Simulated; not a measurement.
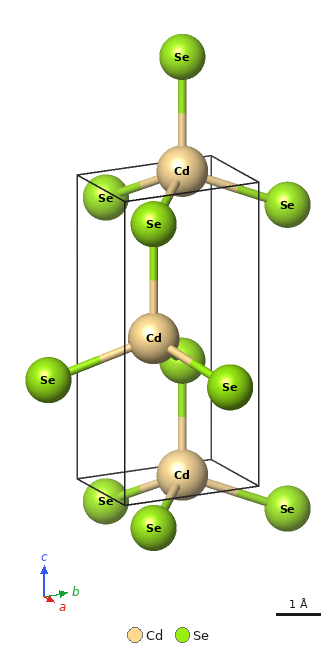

This is a crystal of CdSe (built on the wurtzite type) at its r2SCAN-relaxed geometry. The picture is a ball-and-stick view of the cell of the calculation, seen slightly off an axis.

Method: DFT, HSE06, plane waves, PAW. Set-up: plane-wave cutoff 420 eV; k-point mesh 6 × 6 × 4; occupations fixed; no spin polarisation.

The variant: The cell is strained by +2.0 % along c and none across it (volume +2.0 %). The atoms were relaxed with r2SCAN under that strain, and this is a single point on that geometry.

> What is the effect?

The energy rises by 2.0 meV per atom. The pressure goes from 0.2 to −0.7 GPa. The principal stresses (compression positive) are −1.3 GPa along c and −0.4 GPa across it. The forces stay under 0.01 eV/Å. Near-neighbour distances before and after: Cd–Se 2.657 → 2.671 to 2.684 Å. The space group stays P6_3mc (No. 186).

Drawn alike, the variant:

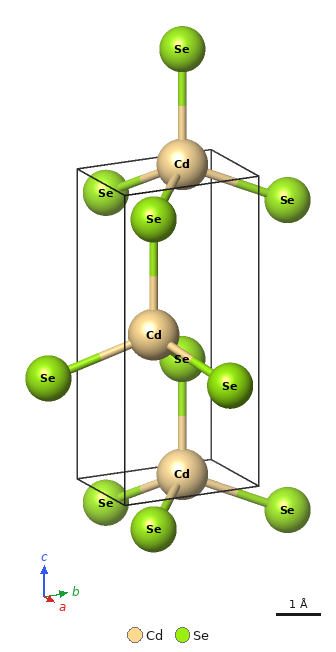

Timing: of two timed runs behind this (HSE06 single point; inputs of 4 atoms), the shorter took 7 min of wall time and the longer 7.1 min, on 2 threads of Arm Neoverse N1. The hosts were shared, and the program was a development build.
